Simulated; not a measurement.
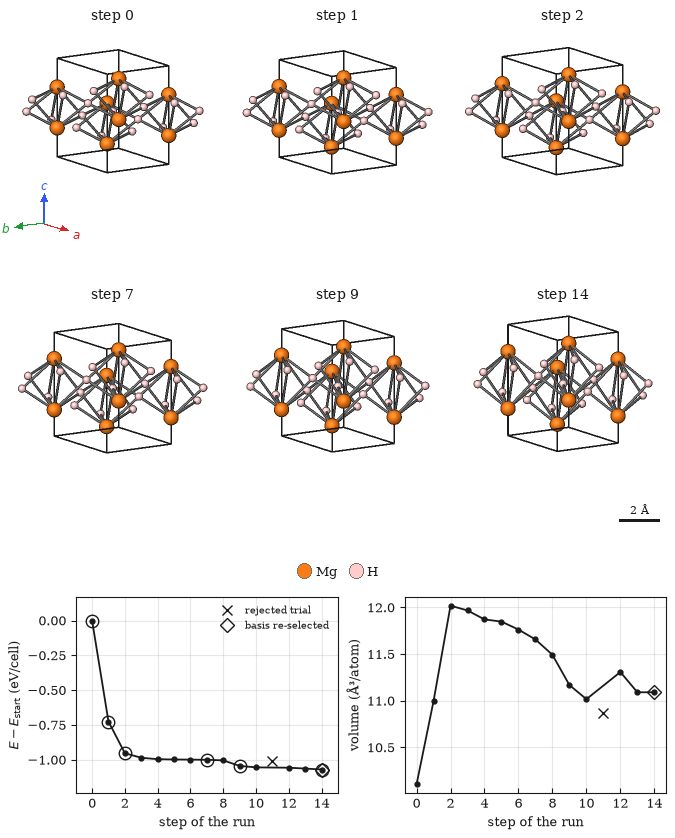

Frames of a relaxation of crystalline Mg2H3 (a generated structure, set up in P6/mmm) (coarse preliminary run), marked on the history of the run. The picture is a ball-and-stick view of the cell of the calculation, seen from a free direction.

Method: DFT PBE, scalar-relativistic, plane waves, PAW. Settings: plane-wave cutoff 420 eV; k-point mesh 6 × 6 × 4; occupations gaussian; smearing width 0.1 eV; no spin polarisation; cell and atoms relaxed; force threshold 0.04 eV/Å; at most 70 steps.

Q: Describe the path.

A: The energy falls by 1.069 eV per cell of the calculation in 12 accepted moves (14 points after the start). The largest force component goes from 3.7 to 0.0002 eV/Å. Pressure: 17.04 GPa at the start and 0.11 GPa at the end. The line search rejected the trial step at point 11 of the run, counted from 0. At 1 point the geometry stayed and the basis and grid were re-selected for the new cell (energy shift of 6.8 meV per cell of the calculation at most each time). The largest moves relative to the cell, 0.29 Å, are those of Mg atoms. H stays in place. The drawn cell changes as follows: a = b 3.298 → 3.253 Å (−1.4 %), c 5.363 → 6.051 Å (+12.8 %); the volume changes by +9.8 %. Some distances before and after: Mg–Mg 2.220 → 3.093 Å, H–Mg 1.988 → 2.244 Å. The space group stays P6/mmm (No. 191). Energy changes below include the shifts from bases selected anew. From step 0 to 1: Mg atoms move most (0.09 Å), volume +8.8 %, energy −0.725 eV per cell of the calculation. From step 1 to 2: Mg atoms move most (0.04 Å), volume +9.3 %, energy −0.227 eV per cell of the calculation. From step 2 to 7: Mg atoms move most (0.08 Å), volume −3.0 %, energy −47.2 meV per cell of the calculation. From step 7 to 9: Mg atoms move most (0.05 Å), volume −4.2 %, energy −44.0 meV per cell of the calculation. From step 9 to 14: volume −0.7 %, energy −25.7 meV per cell of the calculation.

```json
{"step": "0", "E − E(0), meV/atom": "0.00", "largest force component, eV/Å": "3.7397", "pressure, GPa": "17.04", "volume, Å³/atom": "10.104", "note": ""}
{"step": "1", "E − E(0), meV/atom": "-144.98", "largest force component, eV/Å": "1.7068", "pressure, GPa": "7.40", "volume, Å³/atom": "10.996", "note": ""}
{"step": "2", "E − E(0), meV/atom": "-190.44", "largest force component, eV/Å": "0.5944", "pressure, GPa": "1.37", "volume, Å³/atom": "12.019", "note": ""}
{"step": "3", "E − E(0), meV/atom": "-196.96", "largest force component, eV/Å": "0.0498", "pressure, GPa": "0.42", "volume, Å³/atom": "11.968", "note": ""}
{"step": "4", "E − E(0), meV/atom": "-199.01", "largest force component, eV/Å": "0.1319", "pressure, GPa": "0.13", "volume, Å³/atom": "11.872", "note": ""}
{"step": "5", "E − E(0), meV/atom": "-199.43", "largest force component, eV/Å": "0.0425", "pressure, GPa": "-0.03", "volume, Å³/atom": "11.848", "note": ""}
{"step": "6", "E − E(0), meV/atom": "-199.61", "largest force component, eV/Å": "0.0064", "pressure, GPa": "-0.03", "volume, Å³/atom": "11.763", "note": ""}
{"step": "7", "E − E(0), meV/atom": "-199.88", "largest force component, eV/Å": "0.0325", "pressure, GPa": "0.03", "volume, Å³/atom": "11.657", "note": ""}
{"step": "8", "E − E(0), meV/atom": "-200.70", "largest force component, eV/Å": "0.0795", "pressure, GPa": "0.12", "volume, Å³/atom": "11.493", "note": ""}
{"step": "9", "E − E(0), meV/atom": "-208.67", "largest force component, eV/Å": "0.1791", "pressure, GPa": "0.39", "volume, Å³/atom": "11.169", "note": ""}
{"step": "10", "E − E(0), meV/atom": "-210.76", "largest force component, eV/Å": "0.0930", "pressure, GPa": "0.50", "volume, Å³/atom": "11.018", "note": ""}
{"step": "11", "E − E(0), meV/atom": "-202.06", "largest force component, eV/Å": "0.4154", "pressure, GPa": "0.56", "volume, Å³/atom": "10.869", "note": "rejected"}
{"step": "12", "E − E(0), meV/atom": "-211.23", "largest force component, eV/Å": "0.1496", "pressure, GPa": "-0.49", "volume, Å³/atom": "11.308", "note": ""}
{"step": "13", "E − E(0), meV/atom": "-212.45", "largest force component, eV/Å": "0.0002", "pressure, GPa": "0.01", "volume, Å³/atom": "11.091", "note": ""}
{"step": "14", "E − E(0), meV/atom": "-213.81", "largest force component, eV/Å": "0.0002", "pressure, GPa": "0.11", "volume, Å³/atom": "11.091", "note": "same geometry, new basis"}
```

The PBE cell relaxation behind this (5 atoms in its input) took 18 s of wall time on one thread of Arm Neoverse V1, with a peak memory of 0.29 GiB. The command was `dft run input.yaml --threads 1 --pin off --max-ram 2048MiB --backend cpu --events-out ev --progress --plain --runs-dir out`. The host was shared, and the program was a development build.
